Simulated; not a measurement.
# How much does Pb in Co(0001), 2x2 scatter?, part 2 of 4

Aim: the resistance that Pb in Co(0001), 2x2 adds to the host.

unnamed code; plane-wave DFT, PBE, PAW files, collinear spin; ballistic transport by layer matching (Landauer), zero bias; PAW set soft_1 (the session's first sound run).

So far: Set-up; Transmission at ideal sites.

### Step 2. Transmission at ideal sites (continued)

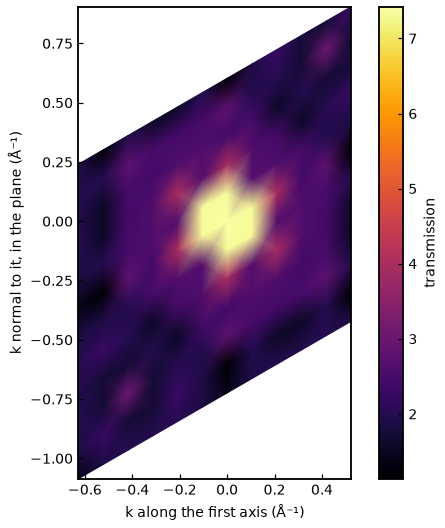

Transmission over k1 and k2. At 0.0000 eV from the Fermi level, spin down.

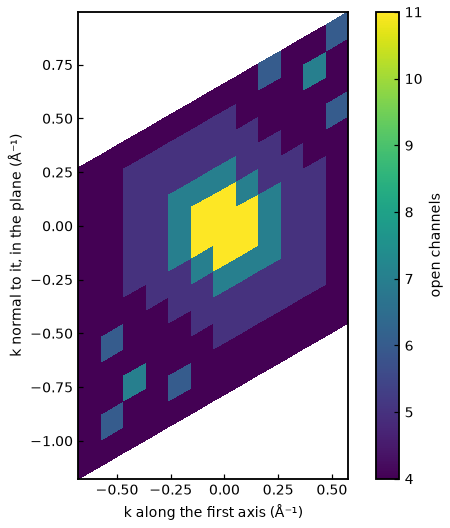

Open channels over k1 and k2. At 0.0000 eV from the Fermi level, spin down.

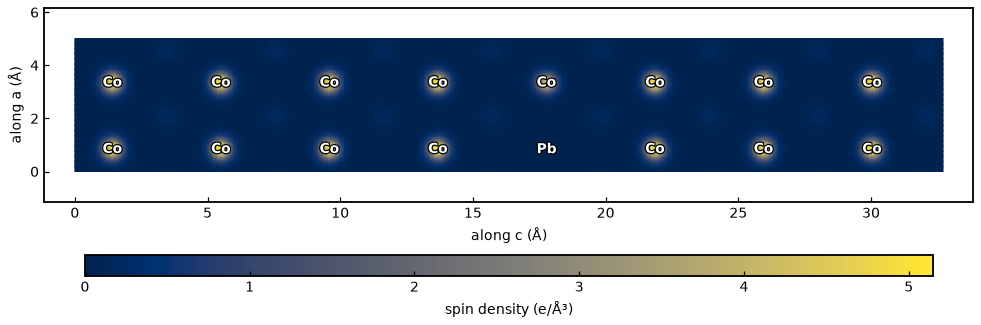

Spin density in the ca plane at fractional y = 0.333, with atoms of Co and Pb within 0.2 Å of it.

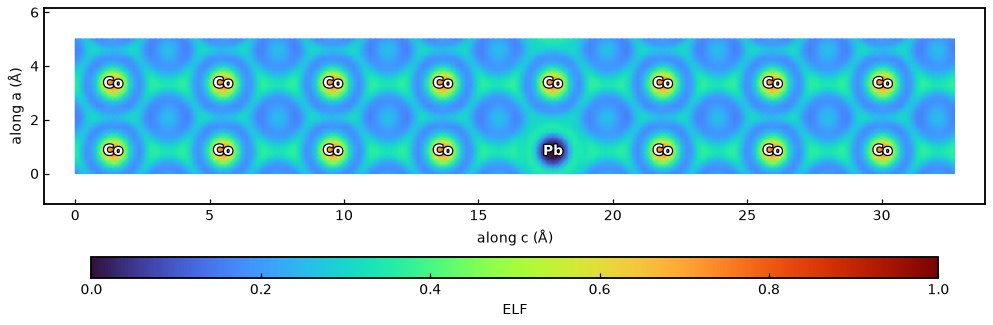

ELF in the ca plane at fractional y = 0.333, with atoms of Co and Pb within 0.2 Å of it. It is the smooth field of the valence electrons, not physical close to the nuclei.

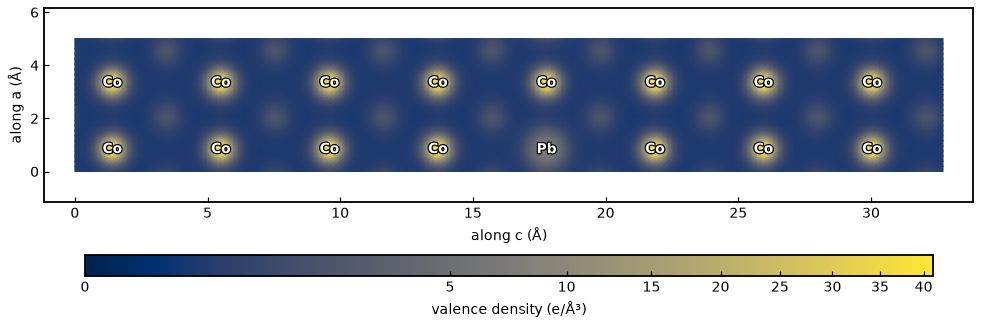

Valence density in the ca plane at fractional y = 0.333, with atoms of Co and Pb within 0.2 Å of it. It is the smooth field of the valence electrons, not physical close to the nuclei. The colour scale is stretched toward low values.

Nearest the Fermi level spin up passes 1.89 of 2.33 channels of the lower lead and spin down 2.44 of 5.01.

### Step 3. Resistance at ideal sites

This step: plane-wave DFT, PBE, PAW files, collinear spin; ballistic transport by layer matching (Landauer), zero bias; area resistance of the defect plane and resistivity an atomic per cent; PAW set soft_1.

This step gave:

| Quantity | Value |
| --- | --- |
| area resistance | 0.3567 fΩ m² |
| T over the leads' mean channel count | 0.6023 |
| spin asymmetry γ | 0.3367 (R down - R up) / (R down + R up) |
| resistivity per at.% scaled from this dense plane, with the factor 3/4 for isotropic scattering | 5.234 µΩ cm |

Averaged over the energies near the Fermi level, 60.2 % of the channels pass, which makes 0.357 fΩ m².

By hand, with means over the energies near the Fermi level: RA per spin = A (h/e²)(1/T − ½[1/N₁ + 1/N₂]); spin up: 21.74×10⁻²⁰ m² × 25 813 Ω × (1/1.900 − ½[1/2.319 + 1/2.319]) = 0.534 fΩ m²; spin down: 21.74×10⁻²⁰ m² × 25 813 Ω × (1/2.587 − ½[1/5.132 + 1/5.132]) = 1.08 fΩ m². The spins conduct in parallel, so 1/RA = 1/0.534 + 1/1.08 and RA = 0.357 fΩ m²; γ = (1.08 − 0.534)/(1.08 + 0.534) = 0.34.

Measured cost of this study's runs, whether or not they are used above (PBE, spin-polarised, Co63Pb, 64 atoms, k-mesh 5×5×1, cutoff 420 eV), all on 4 threads of Arm Neoverse V1, shared host:

| run | runs | wall time |
| --- | --- | --- |
| SCF and transmission | 2 | 24 to 26 min each |
| relaxation of atoms | 1 | 60 min |

(Continued in part 3 of 4.)

[Hosts, paths, dates, database ids (printed as entryN), source tags and the programs' standing remarks are cut or masked in the printed files.]
